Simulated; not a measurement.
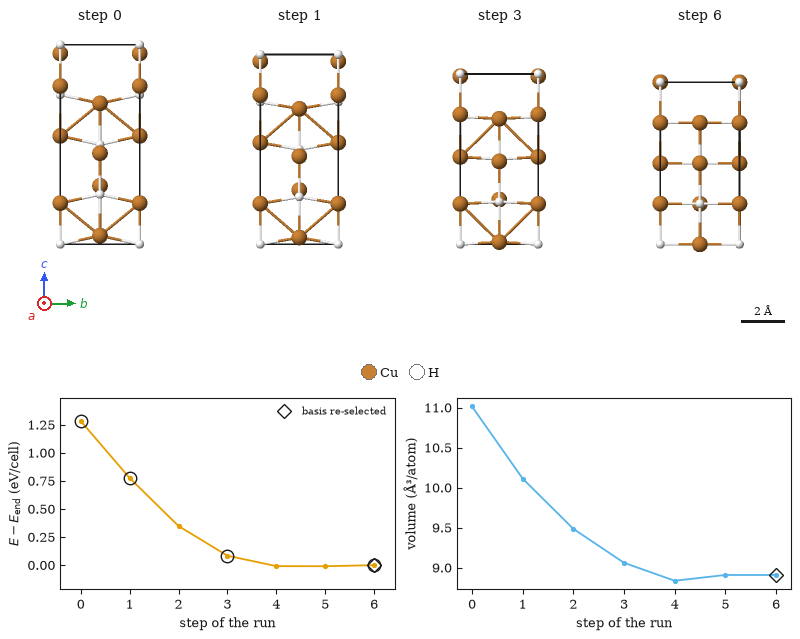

Frames of a relaxation of solid Cu₂H (built on the anatase_141 type) (coarse preliminary run), marked on the history of the run. The picture is a ball-and-stick view of the conventional cell (2 times the calculation's cell), seen along the a axis. Lengths and directions refer to the drawn axes.

Case: anatase type (I4_1/amd, No. 141).

All numbers below come from DFT PBE, scalar-relativistic, plane waves, PAW. Set-up: plane-wave cutoff 420 eV; k-point mesh 6 × 6 × 6; occupations gaussian; smearing width 0.1 eV; no spin polarisation; cell and atoms relaxed; force threshold 0.04 eV/Å; at most 70 steps.

> Describe the path.

The largest moves relative to the cell, 0.34 Å, are those of Cu atoms. H stays in place. The volume changes by −19.1 %, with a = b 3.746 → 3.738 Å (−0.2 %), c 9.417 → 7.651 Å (−18.8 %). Some distances before and after: Cu–Cu 2.423 → 2.679 Å, Cu–H 1.917 → 1.869 Å, Cu–H 1.946 → 1.916 Å. Among the angles between lasting bonds that change: Cu–H–Cu 155.4° → 179.8°, H–Cu–H 155.4° → 179.8°, Cu–H–Cu 77.7° → 90.1°. The space group stays I4_1/amd (No. 141). The energy falls by 1.284 eV per cell of the calculation in 5 accepted moves (6 points after the start). Largest force component: 0.83 eV/Å at the start, 0.009 eV/Å at the end. Pressure: −9.36 GPa at the start and −0.17 GPa at the end. At 1 point the geometry stayed and the basis and grid were re-selected for the new cell (energy shift of 9.6 meV per cell of the calculation at most each time). The run took 44 s on 1 thread of Arm Neoverse V2, with other jobs on the host, peak memory 0.37 GiB. Energy changes below include the shifts from bases selected anew. From step 0 to 1: Cu atoms move most (0.07 Å), volume −8.2 %, energy −0.507 eV per cell of the calculation. From step 1 to 3: Cu atoms move most (0.18 Å), volume −10.4 %, energy −0.692 eV per cell of the calculation. From step 3 to 6: Cu atoms move most (0.10 Å), volume −1.7 %, energy −84.1 meV per cell of the calculation.
